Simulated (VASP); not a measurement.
```
Si Te
1.0
     3.75082    0.00000    0.00000
    -1.87541    3.24831    0.00000
     0.00000    0.00000   32.00000
Si Te
1 2
Direct
  0.00000 0.00000 0.50000
  0.33333 0.66667 0.55078
  0.66667 0.33333 0.44922
```

All numbers below come from Kohn-Sham DFT of a periodic cell, PBE with D3(BJ), VASP PAW PBE potentials, recommended (VASP).

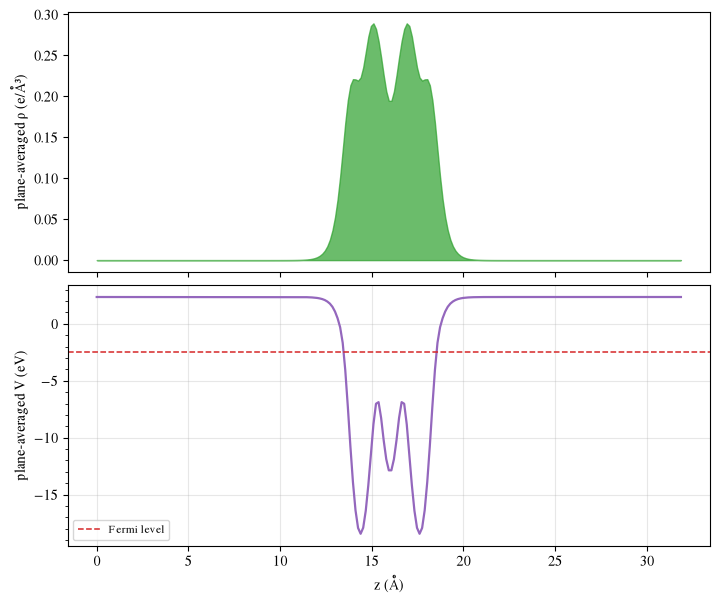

SiTe2 (slab). Plane average of the electrostatic potential energy of an electron and of the valence electron density across the slab.

### How far above the Fermi level of the calculation is the vacuum level?

4.8 eV.

### What are the slab's thickness and the vacuum gap?

The outermost nuclei are 3.2 Å apart, in 3 atomic planes; the empty part of the cell is 28.8 Å wide.

Run time: the PBE+D3(BJ) single point behind this (3 atoms in its input) took 4.5 min on one MPI rank of Intel Xeon Platinum 8559C (Emerald Rapids). Launch command: `mpirun -np 1 vasp_std > vasp.out`. The host was shared, so the time is rough.
